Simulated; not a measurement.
**Two runs on Al**

System: Al (P6/mmm, 2 atoms in the cell).
Method of run 1: Hartree–Fock for a periodic cell, built-in PAW, no spin polarisation.

The structure was built on a prototype by a generator; it need not be a known phase. Text and figures count atoms from 1; the logs count them from 0 in places.

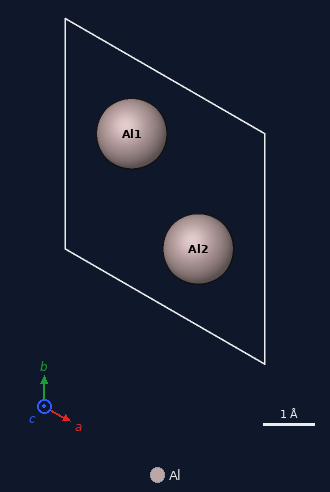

The input geometry (spheres-only view of the cell of the calculation, along the c axis; atoms are numbered from 1 in the order of the input). An atom can appear more than once, as a periodic image.

**Input, run 1**
```yaml
crystal:
  lattice:
    - [4.54673, 0.0, 0.0]
    - [-2.27337, 3.93758, 0.0]
    - [0.0, 0.0, 2.75393]
  atoms:
    - { symbol: Al, position: [0.33333, 0.66667, 0.5] }
    - { symbol: Al, position: [0.66667, 0.33333, 0.5] }
hamiltonian:
  xc: hf
  pseudopotentials: { kind: paw }
kpoints:
  mp_grid: { grid: [4, 4, 5] }
scf:
  occupations: { method: fermi_dirac, width: 0.05 }
output:
  forces: true
  stress: true
  eigenvalues: true
  write_density: true
  write_potential: true
  elf: true
  volumetric_format: npy
relax:
  f_tol: 0.01
  max_steps: 40
  cell: { stress_tol: 0.05 }
```

Hardware: 1 × NVIDIA H100 80GB HBM3, 2 threads of AMD EPYC (Zen 3), 1656 GiB of memory available, shared host.

**Output, shortened to warnings, some set-up lines, iterations and results (run 1)**
```
Warning: the atoms were moved onto the symmetric positions of the space group found under crystal.symmetry.tolerance 1.0e-5 (fractional; no operation is sought that the atoms, as they stand in a round, miss by more than twice it, and no atom is moved by as much as it), and the run uses the moved positions. Before a round's move an operation carried an atom to 4.55e-5 Å from where it should land, …
Basis set: ecut = 420 eV, 951 PW (Γ)
Symmetry: 24 space group operations
k-points: 12 of 80
Initial density: superposition of atomic densities (neutral atoms: chi_scale 0, normalization atom), corrected by the library's trained network
[...]
SCF iter   1: F=—  HF=-1046.944653 eV  |F-HF|=—  |Δ(HF+E_count)|=         —  Δρ=3.94e-3  dr2=1.92e-2  ethr=1.77e-3  ⟨swp⟩=8.7  Hψ=513  notcnv=0
SCF iter   2: F=—  HF=-1046.941850 eV  |F-HF|=—  |Δ(HF+E_count)|=   2.80e-3  Δρ=2.69e-3  dr2=9.87e-3  ethr=3.20e-4  ⟨swp⟩=3.0  Hψ=168  notcnv=0
SCF iter   3: F=—  HF=-1046.938962 eV  |F-HF|=—  |Δ(HF+E_count)|=   2.89e-3  Δρ=3.41e-4  dr2=1.75e-4  ethr=3.39e-6  ⟨swp⟩=4.0  Hψ=365  notcnv=0
SCF iter   4: F=—  HF=-1046.938977 eV  |F-HF|=—  |Δ(HF+E_count)|=   1.55e-5  Δρ=4.11e-5  dr2=2.01e-6  ethr=2.92e-6  ⟨swp⟩=2.4  Hψ=128  notcnv=0
SCF iter   5: F=—  HF=-1046.938981 eV  |F-HF|=—  |Δ(HF+E_count)|=   3.27e-6  Δρ=1.72e-5  dr2=1.47e-7  ethr=3.35e-8  ⟨swp⟩=4.1  Hψ=194  notcnv=0
[... 150 lines ...]
SCF 21 converged in 3 iterations: F = -1050.768840 eV  dr2 = 5.75e-12
SCF iter   1: F=—  HF=-1050.768840 eV  |F-HF|=—  |Δ(HF+E_count)|=         —  Δρ=3.62e-8  dr2=2.68e-12  ethr=5.05e-11  ⟨swp⟩=15.1  Hψ=613  notcnv=0
SCF iter   2: F=-1050.768840 eV  HF=-1050.768840 eV  |F-HF|=0.00e0  |Δ(HF+E_count)|=  4.55e-13  Δρ=2.26e-8  dr2=1.87e-12  ethr=1.00e-12  ⟨swp⟩=2.0  Hψ=121  notcnv=0
SCF 22 converged in 2 iterations: F = -1050.768840 eV  dr2 = 1.87e-12
relax step   7: F+E_penalty+E_count = -1050.76884048 eV  Δ(F+E_penalty+E_count) = -1.053e-5 eV  max|allowed force component| = 1.110e-16 eV/Å  Δτ_max = 0.0000 Å  P = +0.002 …
basis re-selected at this cell: Δ(F+E_penalty+E_count) = -1.053e-5 eV, ΔP = +0.000 GPa vs the last step (what re-selecting the basis moved, of the pressure what is left beyond the Pulay correction that the steps carried, after the strain that the cell walked since its last selection, with what the …
hybrid SCF converged: 2 outer / 5 inner (+0 warm-up), last move |dexx| = 4.66e-12 eV, tail = 3.78e-12 eV
Stability not checked: this state was not tested for a lower state beside it, because the functional holds exact exchange (a hybrid, or Hartree-Fock), whose exchange loop this test does not read (fock_operator; see scf.lower_state_search)
Free energy (F): -1050.768840 eV
Frozen-core exchange: fock
Harris-Foulkes:  -1050.768840 eV  (|F-HF|=0.00e0)
Internal energy: -1050.764538 eV  (E = F + TS)
E sigma→0 (E₀):  -1050.766689 eV
Entropy (-TS):   -0.004303 eV (-2.151 meV/atom)
Fermi energy:    5.125912 eV
--- Per-component energies (eV) ---
  E_band       = -15.845877
  E_kinetic    = 39.989380
  E_local      = -13.289920  (includes V_loc(G=0)·N_el)
  E_nonlocal   = 19.947846
  E_hartree    = 6.242001
  E_xc         = 0.000000
  E_vxc        = 0.000000  (∫ρ·V_xc dr)
  E_exx        = -33.710223  (= α·E_x^exact, valence–valence)
  E_paw        = -953.093193  (= ΣΔE_a)
  E_vpaw       = -7.556734  (= ΣTr[D̂ρ^β])
  E_aug_tail   = -0.000004  (compensation charges beyond the density's cutoff)
  E_ewald      = -116.587246
  E_core_change = -0.263179  (= ΣΔE_core)
  E_smearing   = -0.004303  (= −TS)
  E_closure    = -0.000000  (closes the sum)
  Σ components = -1050.768840   (vs F -1050.768840, Δ=0.00e0)
--- Forces (eV/Å), atoms counted from 1 ---
  atom   1  Al    -0.00000000    -0.00000000    -0.00000000
  atom   2  Al    -0.00000000     0.00000000     0.00000000
  max |Σ_I F_I| component: 6.48e-17 eV/Å
--- Stress (GPa, compression-positive) ---
        0.001283      -0.000000      -0.000000
       -0.000000       0.001283      -0.000000
        0.000000      -0.000000       0.002957
  P = ⅓ Tr σ = 0.0018 GPa (0.018 kbar)
--- Relaxed structure (5 steps of the walk, 5 accepted, 2 SCFs on fresh bases) ---
  F+E_penalty+E_count = -1050.76884048 eV   max|allowed force component| = 1.110e-16 eV/Å   (the final SCF, on the basis selected at the relaxed cell)
  cell:  # Å, volume = 54.0515 Å³
[...]
```

Run 2 used a changed input.

**The two runs side by side**

```csv
quantity,run 1,run 2
outcome,converged,converged
free energy per atom (eV),−525.3844,−537.2865
"energy per atom, smearing taken to zero (eV)",−525.3833,−537.2839
gap on the mesh (eV),0.00,0.00
pressure (GPa),0.00,0.00
volume per atom (Å³),27.03,24.78
largest force (eV/Å),0.000,0.000
irreducible k-points,12,12
wall time (shared host),2 min,35 s
```

Which change of the input explains these differences?

The change (lines with − go, lines with + come):
```diff
-  xc: hf
+  xc: { exchange: pbe, correlation: pbe, exx: { coeff: 0.25, omega: 0.3 } }
```

The total energies belong to different methods, so their difference says nothing on which is more stable or more accurate. The volume per atom goes from 27.03 to 24.78 Å³. On the same kind of shared host run 2 took about 0.29 times as long.

**Output, shortened to warnings, some set-up lines, iterations and results (run 2)**
```
Warning: the atoms were moved onto the symmetric positions of the space group found under crystal.symmetry.tolerance 1.0e-5 (fractional; no operation is sought that the atoms, as they stand in a round, miss by more than twice it, and no atom is moved by as much as it), and the run uses the moved positions. Before a round's move an operation carried an atom to 4.55e-5 Å from where it should land, …
Basis set: ecut = 420 eV, 951 PW (Γ), exchange–correlation on 64×64×40 points (8 copies of the dense FFT grid, shifted against one another)
Symmetry: 24 space group operations
k-points: 12 of 80
Initial density: superposition of atomic densities (neutral atoms: chi_scale 0, normalization atom), corrected by the library's trained network
[...]
SCF iter   1: F=—  HF=-1073.927580 eV  |F-HF|=—  |Δ(HF+E_count)|=         —  Δρ=3.37e-3  dr2=9.80e-3  ethr=1.77e-3  ⟨swp⟩=8.9  Hψ=516  notcnv=0
SCF iter   2: F=—  HF=-1073.925104 eV  |F-HF|=—  |Δ(HF+E_count)|=   2.48e-3  Δρ=1.16e-3  dr2=1.08e-3  ethr=1.63e-4  ⟨swp⟩=3.2  Hψ=172  notcnv=0
SCF iter   3: F=—  HF=-1073.924941 eV  |F-HF|=—  |Δ(HF+E_count)|=   1.63e-4  Δρ=1.27e-4  dr2=5.84e-6  ethr=6.30e-8  ⟨swp⟩=4.8  Hψ=393  notcnv=0  defer=1
SCF iter   4: F=—  HF=-1073.924948 eV  |F-HF|=—  |Δ(HF+E_count)|=   7.22e-6  Δρ=2.99e-5  dr2=6.57e-7  ethr=4.71e-8  ⟨swp⟩=3.0  Hψ=164  notcnv=0
SCF iter   5: F=—  HF=-1073.924948 eV  |F-HF|=—  |Δ(HF+E_count)|=   5.12e-8  Δρ=8.57e-6  dr2=5.25e-8  ethr=5.31e-9  ⟨swp⟩=2.5  Hψ=129  notcnv=0
[... 89 lines ...]
SCF 15 converged in 4 iterations: F = -1074.573021 eV  dr2 = 3.34e-12
SCF iter   1: F=—  HF=-1074.573021 eV  |F-HF|=—  |Δ(HF+E_count)|=         —  Δρ=1.31e-7  dr2=8.07e-12  ethr=9.78e-11  ⟨swp⟩=13.7  Hψ=509  notcnv=0
SCF iter   2: F=-1074.573021 eV  HF=-1074.573021 eV  |F-HF|=6.82e-13  |Δ(HF+E_count)|=  9.09e-13  Δρ=4.98e-8  dr2=4.07e-13  ethr=1.00e-12  ⟨swp⟩=2.0  Hψ=121  notcnv=0
SCF 16 converged in 2 iterations: F = -1074.573021 eV  dr2 = 4.07e-13
relax step   7: F+E_penalty+E_count = -1074.57302110 eV  Δ(F+E_penalty+E_count) = -2.639e-4 eV  max|allowed force component| = 1.850e-17 eV/Å  Δτ_max = 0.0000 Å  P = -0.002 …
basis re-selected at this cell: Δ(F+E_penalty+E_count) = -2.639e-4 eV, ΔP = +0.007 GPa vs the last step (what re-selecting the basis moved, of the pressure what is left beyond the Pulay correction that the steps carried, after the strain that the cell walked since its last selection, with what the …
hybrid SCF converged: 2 outer / 6 inner (+0 warm-up), last move |dexx| = 2.92e-12 eV, tail = 9.85e-13 eV
Stability not checked: this state was not tested for a lower state beside it, because the functional holds exact exchange (a hybrid, or Hartree-Fock), whose exchange loop this test does not read (fock_operator; see scf.lower_state_search)
Free energy (F): -1074.573021 eV
Frozen-core exchange: fock
Harris-Foulkes:  -1074.573021 eV  (|F-HF|=6.82e-13)
Internal energy: -1074.562398 eV  (E = F + TS)
E sigma→0 (E₀):  -1074.567709 eV
Entropy (-TS):   -0.010623 eV (-5.312 meV/atom)
Fermi energy:    3.478714 eV
--- Per-component energies (eV) ---
  E_band       = -1.022641
  E_kinetic    = 41.061699
  E_local      = -10.640504  (includes V_loc(G=0)·N_el)
  E_nonlocal   = 21.489171
  E_hartree    = 5.616103
  E_xc         = -64.442126
  E_vxc        = -45.904139  (∫ρ·V_xc dr)
  E_exx        = -5.367981  (= α·E_x^exact, valence–valence)
  E_paw        = -942.119996  (= ΣΔE_a)
  E_vpaw       = -7.525108  (= ΣTr[D̂ρ^β])
  E_aug_tail   = -0.000004  (compensation charges beyond the density's cutoff)
  E_ewald      = -120.070201
  E_core_change = -0.088559  (= ΣΔE_core)
  E_smearing   = -0.010623  (= −TS)
  E_closure    = -0.000000  (closes the sum)
  Σ components = -1074.573021   (vs F -1074.573021, Δ=0.00e0)
--- Forces (eV/Å), atoms counted from 1 ---
  atom   1  Al    -0.00000000     0.00000000    -0.00000000
  atom   2  Al     0.00000000    -0.00000000     0.00000000
  max |Σ_I F_I| component: 1.85e-17 eV/Å
--- Stress (GPa, compression-positive) ---
       -0.015808      -0.000000      -0.000000
       -0.000000      -0.015808       0.000000
       -0.000000       0.000000       0.027000
  P = ⅓ Tr σ = -0.0015 GPa (-0.015 kbar)
--- Relaxed structure (6 steps of the walk, 5 accepted, 1 SCFs on fresh bases) ---
[...]
```

For both runs: Warnings: the structure was made exactly symmetric. For run 1: Points of doubt noted for this run: forces on files of another functional.
